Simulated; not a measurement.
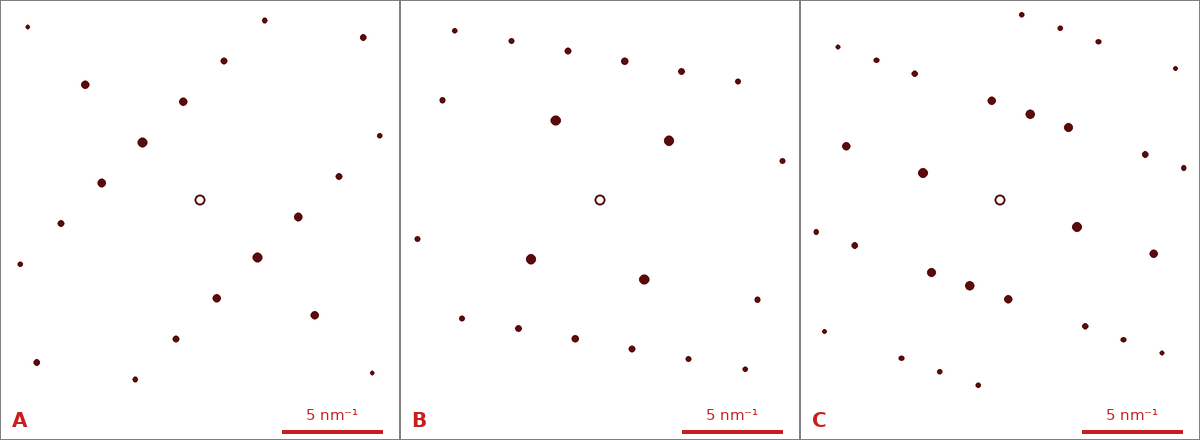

The patterns are kinematic simulations for 300 kV electrons (no multiple scattering; isotropic B = 0.5 Å²).

All three come from Si, space group Pm-3n (No. 223), a = 4.915 Å. Structure: the input geometry of an electronic-structure calculation (not necessarily at equilibrium); the starting structure was generated, so it need not be a known form of this composition.

```cif
data_structure
_symmetry_space_group_name_H-M 'Pm-3n'
_symmetry_Int_Tables_number 223
_cell_length_a 4.9145
_cell_length_b 4.9145
_cell_length_c 4.9145
_cell_angle_alpha 90.000
_cell_angle_beta 90.000
_cell_angle_gamma 90.000
_cell_volume 118.70
loop_
_atom_site_label
_atom_site_type_symbol
_atom_site_symmetry_multiplicity
_atom_site_Wyckoff_symbol
_atom_site_fract_x
_atom_site_fract_y
_atom_site_fract_z
_atom_site_occupancy
Si1 Si 2 a 0.00000 0.00000 0.00000 1
Si2 Si 6 c 0.25000 0.00000 0.50000 1
```

Assign the zone axes [110], [210], [211] to A, B and C.

Answer. A is [110]: rectangular net of 1 -1 0 (itself too weak to see) at d = 3.48 Å and 0 0 2 at d = 2.46 Å, at 90.0°. B is [211]: rectangular net of 0 1 -1 (itself too weak to see) at d = 3.48 Å and -1 1 1 (itself extinct) at d = 2.84 Å, at 90.0°. C is [210]: rectangular net of 0 0 1 (itself extinct) at d = 4.91 Å and 1 -2 0 at d = 2.20 Å, at 90.0°.

Time and hardware: the calculation behind this (8 atoms in its input) took 2.3 s (wall time) on 2 threads (processor not recorded). The program was a development build.
